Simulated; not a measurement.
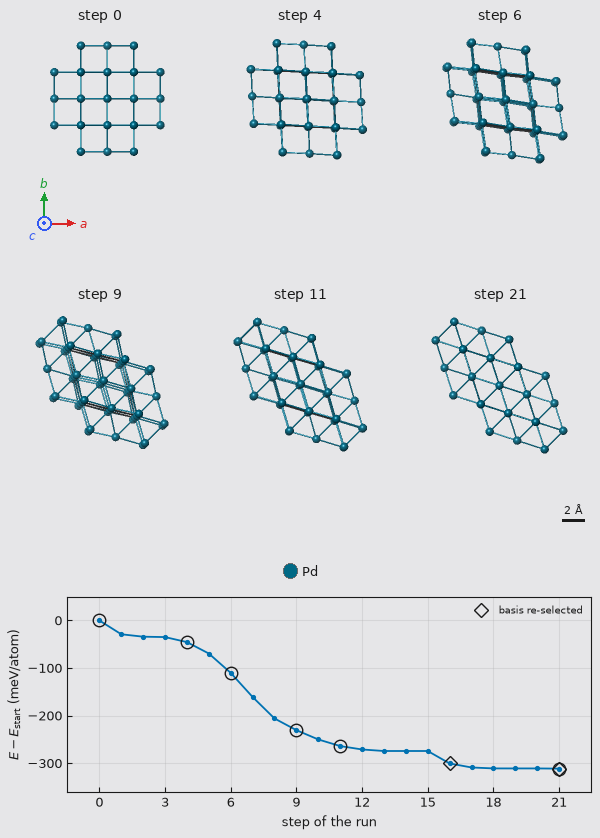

Frames of a relaxation of a crystal of Pd (a generated structure, set up in I4_1/amd), marked on the history of the run. The picture is a ball-and-stick view of the conventional cell (2 times the calculation's cell), seen along the c axis. Lengths and directions refer to the drawn axes.

Phase: beta-Sn type.

Level of theory: DFT, r2SCAN, plane waves (500 eV) with PAW, scalar-relativistic. Settings: plane-wave cutoff 500 eV; k-point mesh 13 × 13 × 9; occupations fermi dirac; smearing width 0.1 eV; no spin polarisation; cell and atoms relaxed; force threshold 0.01 eV/Å; at most 60 steps.

### What happens along the run?

No atom moves by more than 0.005 Å relative to the cell. The drawn cell changes as follows: a = b 4.837 → 5.269 Å (+8.9 %), c 2.641 → 2.694 Å (+2.0 %), α 90.0° → 90.1°, β 90.0° → 90.1°, γ 90.0° → 125.7°; the volume changes by −1.7 %. Among the contacts that change: Pd–Pd 3.666 → 2.750 Å, Pd–Pd 2.507 → 2.719 Å, Pd–Pd 2.641 → 2.694 Å. New near contacts form: Pd–Pd (3.67 → 2.75 Å), Pd–Pd (3.67 → 2.76 Å). Among the angles between lasting bonds that change: Pd–Pd–Pd 94.0° → 127.5°, Pd–Pd–Pd 94.0° → 61.0°. The space group (tolerance 0.01 Å) goes from I4_1/amd (No. 141) to C2/c (No. 15). After 19 accepted moves (21 points after the start) the energy has fallen by 311 meV per atom. Largest force component: 0.00011 eV/Å at the start, 0.00017 eV/Å at the end. The pressure goes from 11.39 to 0.01 GPa. At 2 points the geometry stayed and the basis and grid were re-selected for the new cell (energy shift of 26.1 meV per atom at most each time). Energy changes below include the shifts from bases selected anew. From step 0 to 4: volume +5.9 %, energy −45.5 meV per atom. From step 4 to 6: Pd atoms move most (0.02 Å), volume −2.3 %, energy −64.6 meV per atom. From step 6 to 9: volume −4.6 %, energy −120 meV per atom. From step 9 to 11: Pd atoms move most (0.03 Å), volume −1.2 %, energy −33.4 meV per atom. From step 11 to 21: volume +0.8 %, energy −47.4 meV per atom.

| step | E − E(0), meV/atom | largest force component, eV/Å | pressure, GPa | volume, Å³/atom | note |
| --- | --- | --- | --- | --- | --- |
| 0 | 0.00 | 0.0001 | 11.39 | 15.449 |  |
| 1 | -29.00 | 0.0003 | -3.36 | 16.849 |  |
| 2 | -34.11 | 0.0003 | -0.51 | 16.509 |  |
| 3 | -34.91 | 0.0011 | -0.17 | 16.467 |  |
| 4 | -45.47 | 0.0071 | 0.20 | 16.359 |  |
| 5 | -69.44 | 0.0035 | 0.29 | 16.209 |  |
| 6 | -110.11 | 0.0040 | 0.57 | 15.977 |  |
| 7 | -160.73 | 0.0251 | 1.07 | 15.700 |  |
| 8 | -205.88 | 0.0103 | 1.97 | 15.401 |  |
| 9 | -230.45 | 0.0073 | 1.47 | 15.247 |  |
| 10 | -249.96 | 0.0504 | 0.74 | 15.133 |  |
| 11 | -263.87 | 0.0537 | -0.31 | 15.057 |  |
| 12 | -271.02 | 0.0495 | 1.11 | 14.885 |  |
| 13 | -274.23 | 0.0002 | 0.28 | 14.992 |  |
| 14 | -274.23 | 0.0002 | -0.06 | 15.013 |  |
| 15 | -274.23 | 0.0001 | 0.00 | 15.008 |  |
| 16 | -300.36 | 0.0001 | 2.32 | 15.008 | same geometry, new basis |
| 17 | -308.84 | 0.0036 | 1.02 | 15.095 |  |
| 18 | -310.80 | 0.0010 | -0.09 | 15.187 |  |
| 19 | -310.84 | 0.0005 | 0.05 | 15.176 |  |
| 20 | -310.84 | 0.0002 | 0.00 | 15.180 |  |
| 21 | -311.25 | 0.0002 | 0.01 | 15.180 | same geometry, new basis |

Cost: the r2SCAN relaxation behind this (2 atoms in its input) needed 16 min on one thread of Intel Xeon Platinum 8259CL (Skylake/Cascade Lake). The command was `dft run input.yaml --threads 1 --pin off --max-ram 3584MiB --backend cpu --events-out ev --progress --plain --runs-dir out`. The host was shared, and the program was a development build.
